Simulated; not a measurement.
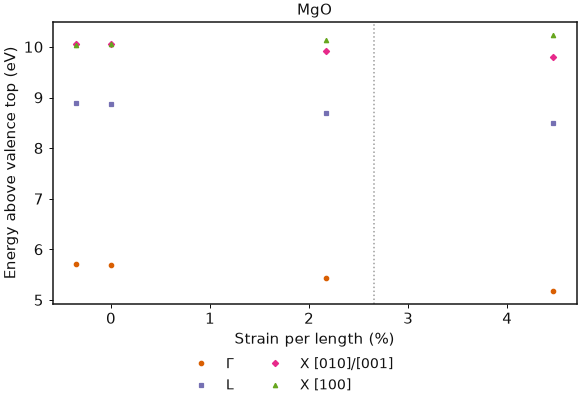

Lowest conduction level at each named k point, counted from the valence-band top at Γ. One run is left out (dotted line).

System: rocksalt MgO, space group Fm-3m, 2 atoms in the primitive cell, relaxed with r2SCAN; unstrained, cubic a = 4.204 Å. The cell is strained along x with the other two lengths held; symmetry fixes the atoms. Points keep the names of the unstrained cell; those that the strain makes unlike carry their directions on the cubic axes x, y, z. r2SCAN, built-in PAW set, no spin polarisation, no spin-orbit coupling, 10×10×10 k mesh, 500 eV cutoff.

```
 strain  Γ (eV)  L (eV)  X [010]/[001] (eV)  X [100] (eV)
−0.35 %    5.72    8.88               10.07         10.03
    0 %    5.68    8.86               10.05         10.05
+2.17 %    5.44    8.69                9.92         10.14
+4.46 %    5.18    8.51                9.80         10.24
```

Question: Fill in the row for +2.66 %.

Answer: Fits through the other points give 5.38 eV at Γ, 8.65 eV at L, 9.90 eV at X [010]/[001] and 10.16 eV at X [100] (straight lines). The run itself gives 5.38, 8.65, 9.89 and 10.16 eV, within 0.01 eV of the estimates.

Question: How does the strain split the X points of the conduction band?

Answer: Unstrained, the X points are equivalent. At +4.46 % the lowest conduction level is 9.80 eV at X [010]/[001] and 10.24 eV at X [100] above the valence top, a splitting of 0.44 eV, or 99 meV for each 1 % of strain on average.

The strain splits the threefold valence top at Γ, and levels count from its highest part. The PAW data sets were made with another functional. LDA, GGA and most meta-GGA functionals understate gaps.

Timing: 5 timed runs behind this (r2SCAN single point; inputs of 2 atoms) took 0.58 to 2.2 s of wall time each (median 1.4 s), on 4 threads of Intel Xeon Platinum 8259CL (Skylake/Cascade Lake) or Intel Xeon Platinum 8488C (Sapphire Rapids), where recorded. Some hosts were shared, and the program was a development build.
